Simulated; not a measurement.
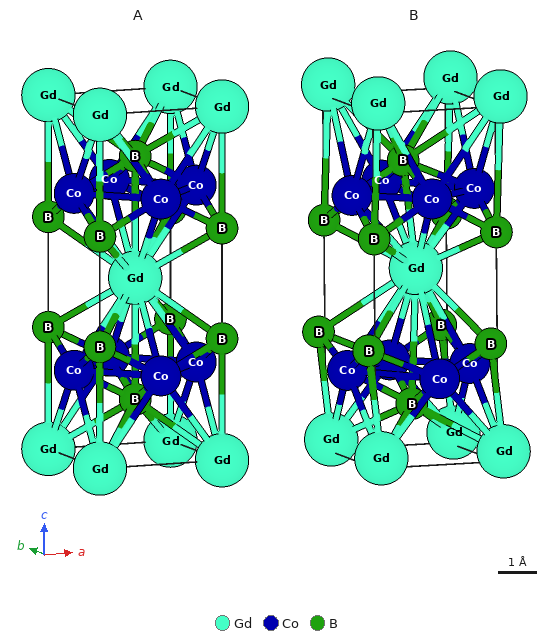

Two geometries of a crystal of GdCo2B2 (built on the ThCr2Si2 type): one is the relaxed structure, the other was perturbed away from it. A ball-and-stick model of the conventional cell (2 times the calculation's cell), seen slightly off an axis. Lengths and directions refer to the drawn axes.

These are results of an electronic-structure code, DFT PBE+U, scalar-relativistic, plane waves, PAW, not measurements. Set-up: plane-wave cutoff 420 eV; k-point mesh 10 × 10 × 10; occupations gaussian; smearing width 0.05 eV; U Gd 6.0 eV; collinear spin.

> Which one is perturbed?

Structure B is the perturbed one. The cell is strained by +2.1 % along [3 2 −1], −0.5 % along [3 3 2], −1.1 % roughly along [2 −3 0] (volume +0.4 %) and atoms are displaced by up to 0.31 Å (root mean square over those that move 0.24 Å) relative to the cell: Gd 0.31 Å along [3 −1 2]. No relaxation follows. Some distances before and after: Co–Co 2.516 → 2.189 to 2.936 Å, B–Gd 2.930 → 2.604 to 3.338 Å, B–Gd 3.309 → 2.962 to 3.700 Å, Co–Gd 2.992 → 2.610 to 3.366 Å. The space group (tolerance 0.01 Å) goes from I4/mmm (No. 139) to P1 (No. 1). It costs 523 meV per atom. The pressure goes from 0.0 to 19.0 GPa. The principal stresses (compression positive) are 28.7 GPa along [1 3 1], 23.7 GPa roughly along [2 −1 0], 4.5 GPa along [3 3 −2]. The largest force is 7.2 eV/Å, on a Co atom. The forces mostly point back along the displacements (cosine −0.83). The absolute magnetisation per cell goes from 7.36 to 7.30 μB (net moment 7.15 and 7.13 μB).

Wall-clock times with 5 atoms in the input: PBE+U fixed-volume relaxation, 43 s; PBE+U single point, 2.3 min. They ran on 4 threads of Arm Neoverse V2. Launch command: `dft run input.yaml --threads 4 --pin off --max-ram 8192MiB --backend cpu --events-out ev --progress --plain --runs-dir out`. The times give a sense of scale, and aren't a controlled comparison. The hosts were shared with other jobs. The program was a development build.
